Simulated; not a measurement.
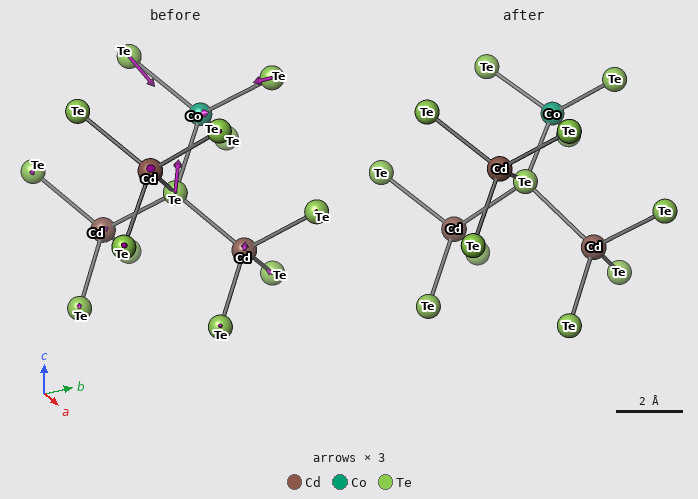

The structure of a defect cell of composition Cd31CoTe32 (cell charge +1) before (left) and after (right) a relaxation, at one scale. The purple arrows give the displacements, magnified 3 times.

The picture is a ball-and-stick view of the atoms within 5.0 Å of the atom that moves most (axes of the cell of the calculation (origin shifted)), seen from a free direction.

All numbers below come from DFT, PBEsol, PAW, plane waves. (plane-wave cutoff 420 eV; k-point mesh 1 × 1 × 1; mesh shifted by (0.25, 0.25, 0.25); no spin polarisation; atoms relaxed in a fixed cell; force threshold 0.03 eV/Å; at most 80 steps)

Summarise the run.

A Te atom moves most: 0.42 Å along [−3 2 2]. By element the largest moves are Te 0.42 Å, Cd 0.16 Å, Co 0.12 Å. The lattice vectors keep their values. Among the contacts that change: Co–Te 2.856 → 2.463 Å, Co–Te 2.808 → 2.463 Å, Cd–Te 2.734 → 2.900 Å, Cd–Te 2.823 → 2.900 Å. Bond angles that change, for instance: Cd–Te–Co 108.5° → 121.3°, Te–Cd–Te 107.9° → 116.5°, Cd–Te–Cd 109.2° → 101.0°. The energy falls by 1.428 eV per cell of the calculation in 5 geometry steps. The largest force component goes from 1.1 to 0.019 eV/Å. The run took 10 s on 1 × NVIDIA GB200 with 8 threads of Arm Neoverse-V2, peak memory 2.3 GiB.

Limits of the set-up: an element that often carries a moment was run without spin polarisation; the cell is charged, on a uniform background, and energies carry no finite-size correction.
